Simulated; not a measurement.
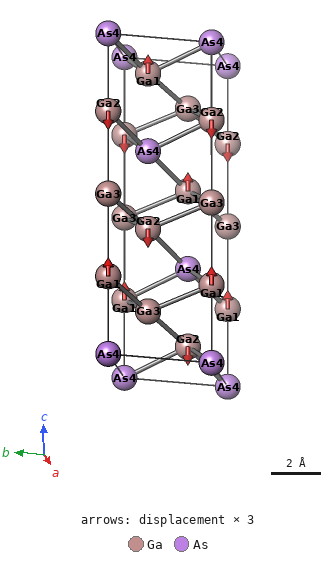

A relaxation of solid Ga$_{3}$As (a generated structure, set up in R-3m). The starting structure is drawn; red arrows show the displacements (the part carried along by the change of the cell is left out), 3 times their true length.

Style: ball-and-stick. Shown: the conventional cell (3 times the calculation's cell), from a free direction. Lengths and directions refer to the drawn axes.

Theory: DFT PBE, scalar-relativistic, plane waves, PAW. (plane-wave cutoff 420 eV; k-point mesh 12 × 12 × 12; occupations gaussian; smearing width 0.1 eV; no spin polarisation; cell and atoms relaxed; force threshold 0.01 eV/Å; at most 80 steps)

**Which element moves most?**

Gallium: up to 0.27 Å, against 0.00 Å for arsenic.

**What did the optimiser do to the structure, and how much energy did it gain?**

Over 18 accepted moves (22 points after the start) the energy falls by 0.468 eV per cell of the calculation. The largest force component goes from 0.14 to 0.00042 eV/Å. Pressure: 0.21 GPa at the start and 0.00 GPa at the end. The line search rejected the trial step at point 7 of the run, counted from 0. At 3 points the geometry stayed and the basis and grid were re-selected for the new cell (energy shift of 67.1 meV per cell of the calculation at most each time). The largest moves relative to the cell, 0.27 Å, are those of Ga1 and Ga2. Ga2 goes along −c. As stays in place. The volume changes by +2.5 %, with a = b 4.536 → 3.834 Å (−15.5 %), c 13.404 → 19.240 Å (+43.5 %). Near-neighbour distances that change, for instance: Ga1–As4 2.887 → 2.660 Å. Bond angles that change, for instance: Ga3–Ga2–Ga3 107.6° → 86.0°, Ga1–Ga3–Ga2 72.4° → 94.0°, Ga3–Ga2–As4 74.3° → 90.8°. The space group stays R-3m (No. 166). Cost: 13 min on 1 thread of Intel(R) Xeon(R) Platinum 8259CL CPU @ 2.50GHz (Skylake/Cascade Lake), with other jobs on the host, peak memory 0.79 GiB.
